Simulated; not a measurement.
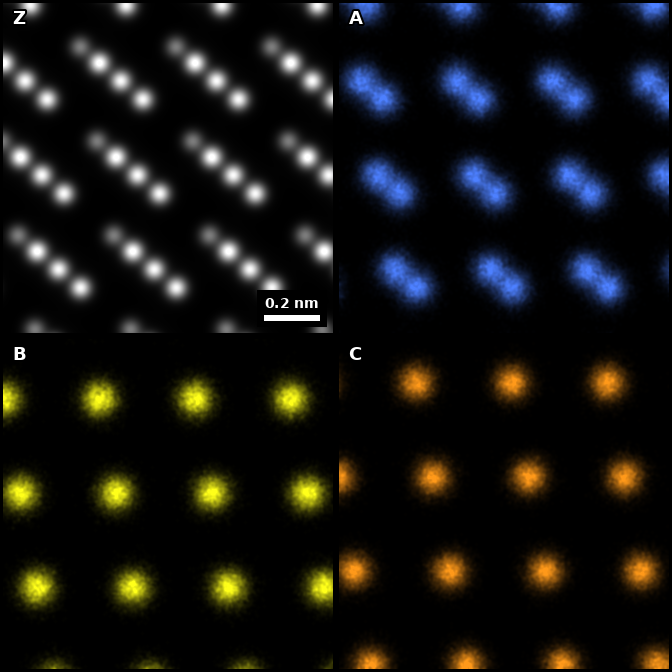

In2SbAs (P3m1, No. 156) along [211]. Panel Z: Simulation: incoherent imaging, intensity Z^1.8 per atom, probe width 0.60 Å, thin sample. The probe carries 15 % of its weight in a tail 2.5 times as wide. The other panels are simulated element maps (the number of atoms of one element along the beam, blurred by 0.9 Å, with counting noise; each on its own scale, no channelling). Model: the input geometry of a calculation; the starting structure was generated, so it need not be a known form of this composition.

```xyz
4
Lattice="4.4702 0.0000 0.0000 -2.2351 3.8713 0.0000 0.0000 0.0000 7.3600" Properties=species:S:1:pos:R:3 pbc="T T T"
As    2.2351    1.2904    7.3535
Sb    0.0000    2.5809    3.6983
In    2.2351    1.2904    2.6468
In    0.0000    2.5809    6.5414
```

Which element does each lettered map show?

A: In, B: Sb, C: As. The projected cell (3.48 × 3.48 Å, 100°) holds 4 columns: 2 of In, 1 of As and 1 of Sb. No column is shared by two of the mapped elements.

The PBE dynamics run behind this (16 atoms in its input) took 4.2 min (wall time) on 4 threads of Intel Xeon Platinum 8375C (Ice Lake). Command: `dft run input.yaml --threads 4 --pin off --max-ram 3686MiB --backend cpu --events-out ev --progress --plain --runs-dir out`. The host was shared, and the program was a development build.
